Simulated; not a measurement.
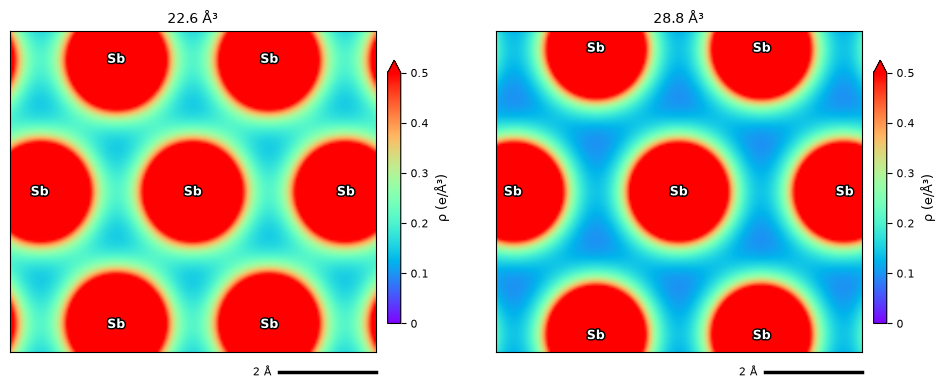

Sb. The valence pseudo-density of cells scaled evenly to different volumes (given per atom above each panel), on the (111) plane of each (indices in the axes of the cell below), at one length scale and on one colour scale.

A generated structure, not necessarily the stable one; computed without spin polarisation.

Theory: DFT, LDA (PW92), plane waves (420 eV) with PAW, scalar-relativistic.

The density is the valence pseudo-density of a PAW calculation; it isn't the true density close to the nuclei.

The largest cell:

```xyz
1
Lattice="0.0000 2.4327 2.4327 2.4327 0.0000 2.4327 2.4327 2.4327 0.0000" Properties=species:S:1:pos:R:3 pbc="T T T"
Sb    0.0000    0.0000    0.0000
```

| volume (Å³/atom) | Sb–Sb contact in the plane (Å) | ρ at its midpoint (e/Å³) | pressure (GPa) | 
| --- | --- | --- | --- |
| 22.62 | 3.175 | 0.210 | 11.9 | 
| 23.65 | 3.222 | ? | ? | 
| 28.79 | 3.440 | 0.141 | −6.0 | 

**Estimate the missing row, and compare with the calculation.**

Over the known rows ln ρ falls by 1.50 per Å of Sb–Sb distance (the line through the two), which gives 0.196 e/Å³ at 3.222 Å; the calculation gives 0.195 e/Å³. For the pressure, a straight line in volume between the neighbouring rows gives 8.9 GPa; the calculation gives 7.0, lower because pressure rises ever faster on compression.

Run times: 3 timed runs behind this took 1 to 1.5 s of wall time each, on 2 threads (processor not recorded). The program was a development build.
